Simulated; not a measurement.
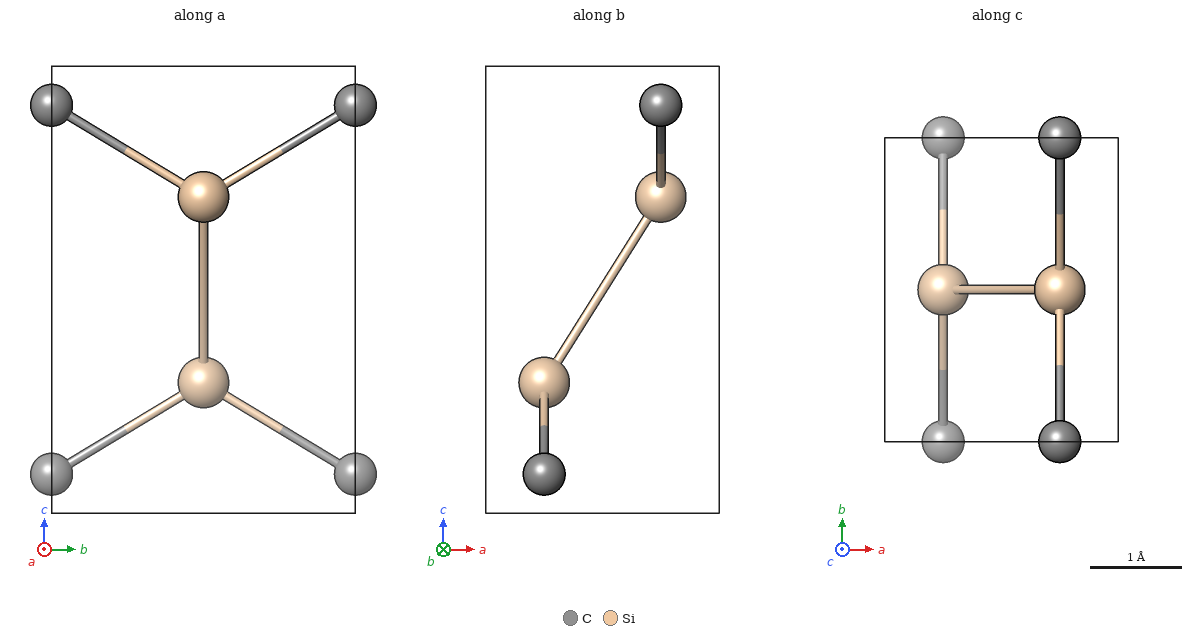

Ball-and-stick model, viewed along the a axis, along the b axis and along the c axis. Atoms at the boundary of the conventional unit cell (the box) are drawn once for each face, edge or corner they touch.

Lattice parameters: a = 2.577 Å, b = 3.357 Å, c = 4.941 Å, α = 90.00°, β = 90.00°, γ = 90.00°.

**Express the structure as a table of Wyckoff sites, with free fractional coordinates to two decimals.**

Space group Pmma (No. 51).
```csv
atom,site,x,y,z
C,2e,0.75,0.00,0.91
Si,2f,0.25,0.50,0.29
```

The model was built from a structure type filled with these elements by a generator (whether the compound takes this form wasn't checked). Earlier steps of the study may have refined or changed the cell and positions. A calculation with the program used it as input.
